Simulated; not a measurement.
**Geometry relaxation, with input and output: IrO₂ (part 1 of 3)**

The run: geometry relaxation of IrO₂ (P4₂/mnm, 6 atoms in the cell). Method and program: DFT with LDA, PAW plane waves, spin–orbit coupling, Ueff = 2.36 eV on Ir d.

The structure is a generated one, with these elements put on the sites of a known structure type; it need not be a known phase. Figures and captions count atoms from 1; the log counts them from 0 in places.

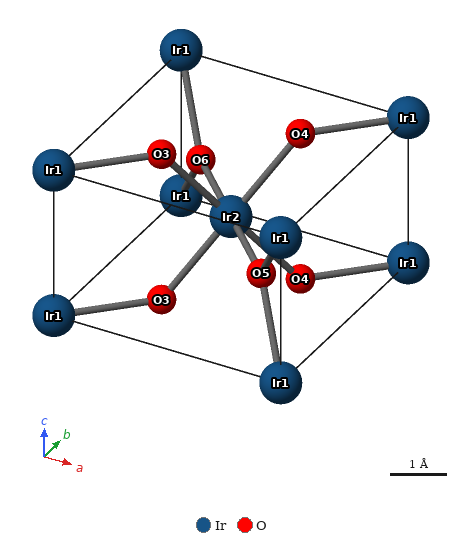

*The starting structure (ball-and-stick view of the cell of the calculation, seen at an oblique angle; atoms are numbered from 1 in the order of the input).*

Near neighbours in the crystal (not all of them lie inside the picture): Ir has 6 O at 2.01 Å; O has 3 Ir at 2.01 Å.

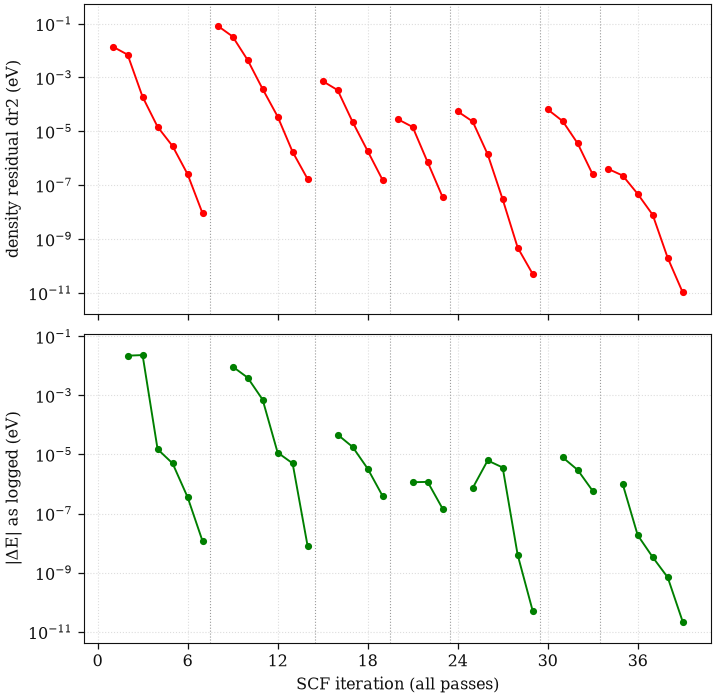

*Convergence of the self-consistent field: density residual dr2 and size of the energy change against the SCF iteration. The dotted lines part the SCF passes of the relaxation: geometry steps, rejected trials and re-solves on a re-selected basis.*

The 7 passes take 4 to 7 iterations each, 39 in all.

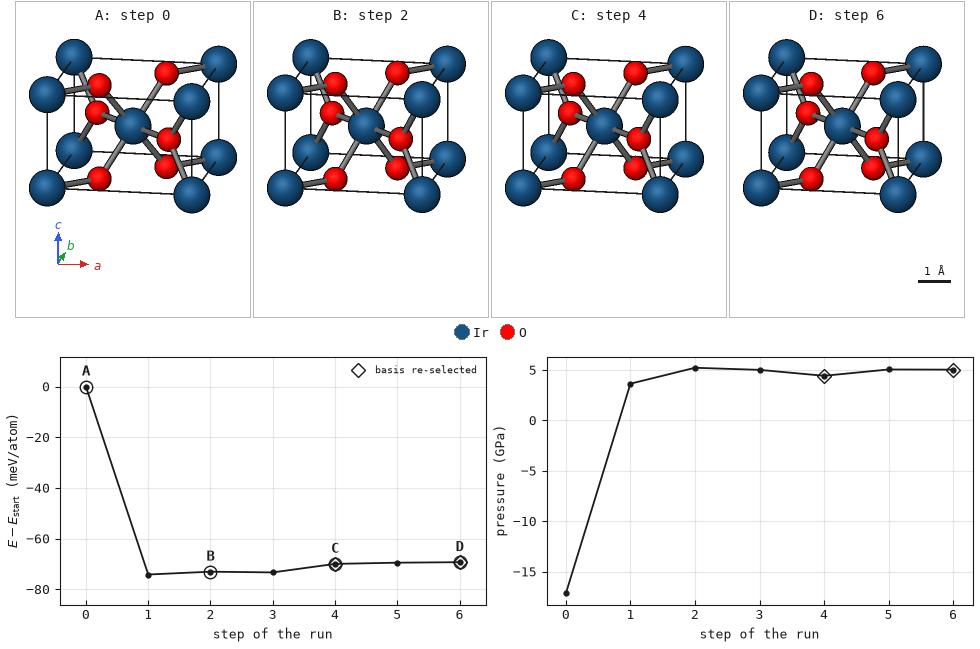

*Frames of the relaxation (ball-and-stick view of the cell of the calculation, seen slightly off an axis) above the curves, on which the letters mark them (the first geometry is step 0 here and step 1 in the log).*

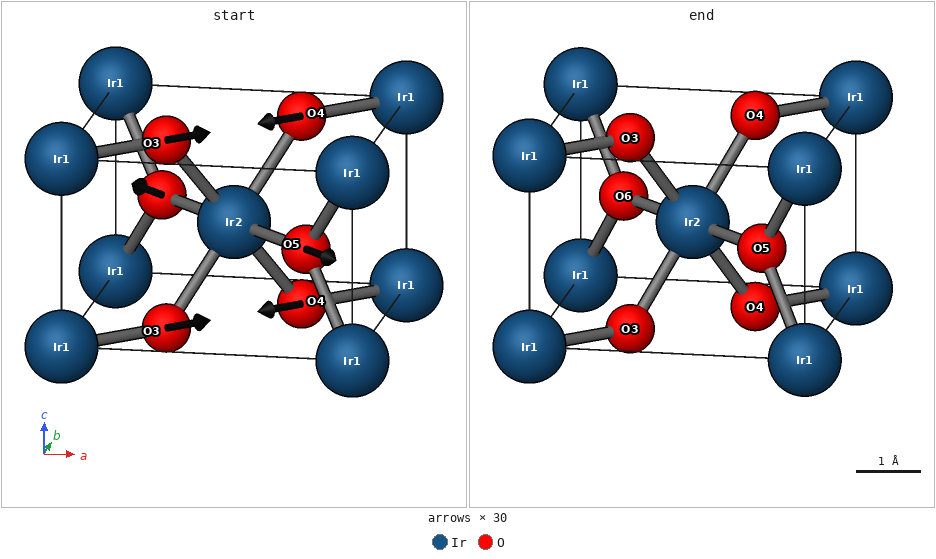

*Before (left) and after (right) the relaxation, at one scale (ball-and-stick view of the cell of the calculation, seen slightly off an axis). The black arrows give the displacements (without the part carried along by the change of the cell), magnified 30 times.*

The energy falls by 69.5 meV per atom in 4 geometry steps. Largest force component: 0.033 eV/Å at the start, 0.0026 eV/Å at the end. Pressure: −17.15 GPa at the start and 5.03 GPa at the end. The basis was re-selected once at an unchanged geometry, which shifts the energy a little without any move. The largest moves relative to the cell, 0.028 Å, are those of O3, O4, O5 and O6. Ir stays in place. The volume changes by −8.9 %, with a = b 4.678 → 4.426 Å (−5.4 %), c 3.075 → 3.128 Å (+1.7 %). Among the contacts that change: Ir1–O3 2.011 → 1.931 Å, Ir1–O5 2.011 → 1.970 Å. Among the angles that change: Ir2–O3–Ir2 99.7° → 105.1°, O5–Ir1–O6 80.3° → 74.9°, O5–Ir1–O5 99.7° → 105.1°. The space group stays P4_2/mnm (No. 136). The energy change given includes the shifts at the re-selections in mid-walk, which come without any move. A last SCF at the same geometry on a re-selected plane-wave basis shifts the energy by +0.2 meV per atom. (Atoms are counted from 1 in the order of the input.)

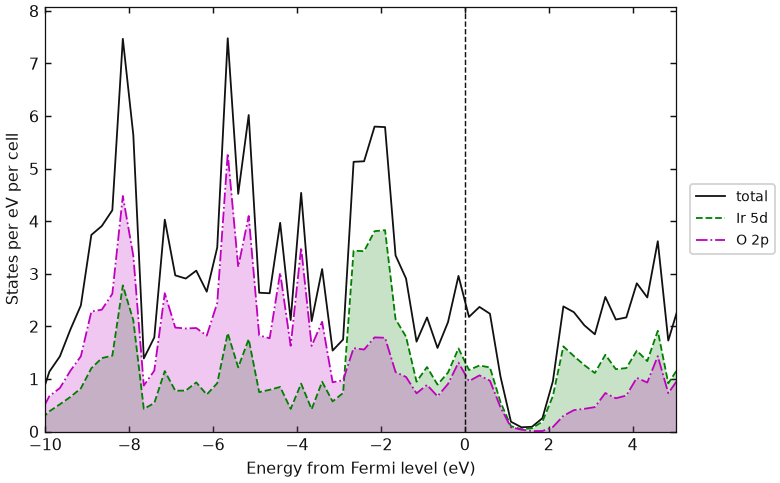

*Density of states (projected on Löwdin-orthogonalised atomic shells), with energies from the Fermi level.*

There are states at the Fermi level: a metal at this level of theory.

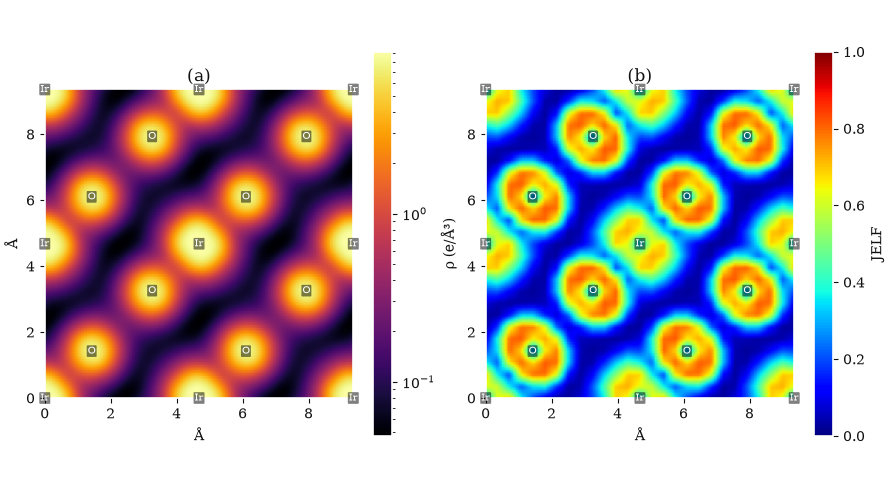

*(a) valence pseudo-density; (b) current-corrected electron localisation function on the plane of lattice vectors 1 and 2 of the input at fractional height 0.000 along vector 3, 2 × 2 cells, interpolated from points about 0.3 Å apart.*

The plane passes within 0.2 Å of Ir and O sites. The density in this plane falls to 0.051 e/Å³ at its lowest. The fields are smooth PAW fields, not the true ones close to the nuclei.

The input and output of the run follow.

Input:
```yaml
crystal:
  lattice:
    - [4.67772155, 0.0, 0.0]
    - [0.0, 4.67772155, 0.0]
    - [0.0, 0.0, 3.0749081]
  atoms:
    - { symbol: Ir, position: [0.0, 0.0, 0.0] }
    - { symbol: Ir, position: [0.5, 0.5, 0.5] }
    - { symbol: O, position: [0.304, 0.304, 0.0] }
    - { symbol: O, position: [0.696, 0.696, 0.0] }
    - { symbol: O, position: [0.804, 0.196, 0.5] }
    - { symbol: O, position: [0.196, 0.804, 0.5] }
kpoints:
  mp_grid: { grid: [4, 4, 6], shift: [0, 0, 0] }
magnetization:
  noncollinear: true
  spin_orbit: true
scf:
  occupations: { method: fermi_dirac }
  lower_state_search: "off"
hamiltonian:
  pseudopotentials: { kind: paw_fr }
  xc: lda
  hubbard:
    projectors: all-electron-ortho-atomic
    sites: [{ species: Ir, l: d, u_eff: 2.36 }]
    double_counting: amf
basis:
  ecutwfc: 420
  fft_grid_basis: typed
relax:
  max_steps: 80
  cell: { p_target: 5.0 }
  f_tol: 0.03
output:
  forces: true
  stress: true
  eigenvalues: true
  bader: true
  populations: true
  elf: true
  write_potential: true
  volumetric_format: npy
  dos:
    e_range: [-12, 8]
    de: 0.05
    projected: { site_lists: { Ir: [Ir], O: [O] } }
    method: { smearing: { sigma: 0.1, scheme: gaussian } }
checkpoint:
  read: saved_state
```

Run as:
```bash
dft run input.yaml --threads 2 --pin off --max-ram 2560MiB --backend cpu --events-out ev --progress --plain --runs-dir out
```

Output:
```
Ir: projections on atomic orbitals take those of the free atom [Kr 4d10 4f14] 5s2 5p6 5d7 6s2, of charge +0.00 (hamiltonian.pseudopotentials.projection_atoms); the dataset's partial waves leave at most 4.2e-6 of an orbital's norm unspanned inside its sphere
O: projections on atomic orbitals take those of the free atom [He] 2s2 2p4, of charge +0.00 (hamiltonian.pseudopotentials.projection_atoms); the dataset's partial waves leave at most 1.5e-11 of an orbital's norm unspanned inside its sphere
Engine: dft, aarch64-unknown-linux-gnu
Pseudopotentials: kind: paw_fr
Pseudopotential: Ir, paw_fr, valence charge 17, recommended cutoff 420 eV (normal), Ir.paw#standard-fr
Pseudopotential: O, paw_fr, valence charge 6, recommended cutoff 420 eV (normal), O.paw#standard-fr
Functional definition: SPW92
  exchange = slater_x
  correlation = pw_c
non-collinear run that drives no moment, with spin-orbit: no starting moment large enough to seed its density (crystal.atoms[].spin), no starting occupations that ask for one, no magnetisation constraint and no magnetic field, so the semilocal B_xc is pinned to zero
Crystal: 6 atoms, lattice volume = 67.282 Å³
Basis set: ecut = 420 eV, 1299 PW (Γ)
Bands: 70, of which v1, the nominal top of the filled ones, is band 58 counted from 1 (57 counted from 0)
Symmetry: 16 space group operations + 16 with time reversal
Magnetic group: BNS 136.496 (UNI 1156), of the structure as read, at distance tolerance 4.1e-5 Å
k-points: 24 of 96
Projection manifold: j_resolved (fully-relativistic pseudo-atomic orbitals)
Non-local potential: Ir, projectors of the file, l = 0: 3, l = 1: 4, l = 2: 4, l = 3: 2
Non-local potential: O, projectors of the file, l = 0: 2, l = 1: 4, l = 2: 2
PAW form: soft (Blöchl's): semilocal exchange-correlation on the pseudo side does not see the compensation charge
PAW frozen core: Ir, regenerated for the run's functional, and the local potential with it (the file was generated under x = pbe(κ = 0.804, μ = 0.2195149727645171), c = pbe(β = 0.06672455060314922))
PAW frozen core: O, regenerated for the run's functional, and the local potential with it (the file was generated under x = pbe(κ = 0.804, μ = 0.2195149727645171), c = pbe(β = 0.06672455060314922))
PAW one-centre angular grid: Ir, 590 points (default); XC on 64 Gauss nodes
PAW one-centre angular grid: O, 110 points (default); XC on 64 Gauss nodes
Initial density: read from a saved state, or passed on in memory by an earlier SCF of this step, an earlier step, the calling program or the single point that the run made first
Initial wavefunctions: pseudopotential atomic-orbital guess
Functional: x = slater, c = lda
iter 1 solved again at ethr=2.45e-5 eV; its pass at ethr=3.10e-3 eV (dr2=1.42e-2 eV) is discarded
SCF iter   1: F=—  HF=-25605.517204 eV  |F-HF|=—  |Δ(HF+E_count)|=         —  Δρ=1.76e-2  dr2=1.41e-2  dr2_m=0.00e0 (ungated)  ethr=2.45e-5  |M|=0.00e0 ∫|m|=0.00e0 μB  |m|>n=0.0e0 m-floor=0.0e0 τ_xc=0.0e0  β_m=0.30  ⟨swp⟩=2.4  Hψ=10533  notcnv=0
preconditioner: auto → Kerker (q_TF=auto, 2.662 Å⁻¹)  [metal: Δε(μ)=0.003 eV  Ē_g=10.878 eV  σ=0.100 eV  W_gap=0.01  n_scr=18 (ndim 8)  ℏωp=29.3 eV  f_vac=0.036  D(μ)=2.94/eV (n_scr^D=30)]
spin=Noncollinear: Kerker preconditioning applied to the charge; magnetization (m_x, m_y, m_z) channels mix plain (no charge-response kernel on spin).
SCF iter   2: F=—  HF=-25605.539289 eV  |F-HF|=—  |Δ(HF+E_count)|=   2.21e-2  Δρ=1.25e-2  dr2=7.05e-3  dr2_m=0.00e0 (ungated)  ethr=2.43e-5  |M|=0.00e0 ∫|m|=0.00e0 μB  |m|>n=0.0e0 m-floor=0.0e0 τ_xc=0.0e0  β_m=0.65  ⟨swp⟩=1.0  Hψ=1680  notcnv=0
SCF iter   3: F=—  HF=-25605.562473 eV  |F-HF|=—  |Δ(HF+E_count)|=   2.32e-2  Δρ=7.11e-4  dr2=1.91e-4  dr2_m=0.00e0 (ungated)  ethr=1.22e-5  |M|=0.00e0 ∫|m|=0.00e0 μB  |m|>n=0.0e0 m-floor=0.0e0 τ_xc=0.0e0  β_m=0.58  ⟨swp⟩=1.0  Hψ=1680  notcnv=0
SCF iter   4: F=—  HF=-25605.562488 eV  |F-HF|=—  |Δ(HF+E_count)|=   1.51e-5  Δρ=1.33e-4  dr2=1.47e-5  dr2_m=0.00e0 (ungated)  ethr=3.29e-7  |M|=0.00e0 ∫|m|=0.00e0 μB  |m|>n=0.0e0 m-floor=0.0e0 τ_xc=0.0e0  β_m=0.79  ⟨swp⟩=2.0  Hψ=2449  notcnv=0
SCF iter   5: F=—  HF=-25605.562483 eV  |F-HF|=—  |Δ(HF+E_count)|=   4.99e-6  Δρ=4.80e-5  dr2=2.82e-6  dr2_m=0.00e0 (ungated)  ethr=2.53e-8  |M|=0.00e0 ∫|m|=0.00e0 μB  |m|>n=0.0e0 m-floor=0.0e0 τ_xc=0.0e0  β_m=0.89  ⟨swp⟩=2.6  Hψ=2672  notcnv=0
SCF iter   6: F=—  HF=-25605.562482 eV  |F-HF|=—  |Δ(HF+E_count)|=   3.59e-7  Δρ=1.53e-5  dr2=2.55e-7  dr2_m=0.00e0 (ungated)  ethr=4.87e-9  |M|=0.00e0 ∫|m|=0.00e0 μB  |m|>n=0.0e0 m-floor=0.0e0 τ_xc=0.0e0  β_m=0.95  ⟨swp⟩=2.0  Hψ=2682  notcnv=0
SCF iter   7: F=-25605.562482 eV  HF=-25605.562482 eV  |F-HF|=6.88e-10  |Δ(HF+E_count)|=   1.15e-8  Δρ=3.68e-6  dr2=8.87e-9  dr2_m=0.00e0 (ungated)  ethr=1.72e-10  |M|=0.00e0 ∫|m|=0.00e0 μB  |m|>n=0.0e0 m-floor=0.0e0 τ_xc=0.0e0  ⟨swp⟩=9.0  Hψ=10166  notcnv=0
SCF 1 converged in 7 iterations: F = -25605.562482 eV  dr2 = 8.87e-9
  greatest PAW one-centre occupation: 1.000 electrons in one spin orbital (limit 2), on the Ir atom at site 1 (counted from 0), in its partial waves of l = 0
relax step   1: F+E_penalty+E_count = -25605.56248233 eV  Δ(F+E_penalty+E_count) = +0.000e0 eV  max|allowed force component| = 3.317e-2 eV/Å  Δτ_max = 0.0000 Å  P = -17.146 GPa  Ω = 67.282 Å³  (7 SCF iters, dr2 threshold 1.00e-7 eV, accepted)
Crystal: 6 atoms, lattice volume = 61.736 Å³
Basis set: ecut = 420 eV, 1211 PW (Γ)
Projection manifold: j_resolved (fully-relativistic pseudo-atomic orbitals)
Initial density: handed on by an earlier stage of this run
Initial wavefunctions: those handed on with the density
iter 1 solved again at ethr=1.46e-4 eV; its pass at ethr=3.10e-3 eV (dr2=8.45e-2 eV) is discarded
```

The run behind this (6 atoms in its input) took 2.6 min of wall time on 2 threads (processor not recorded). The program was a development build.
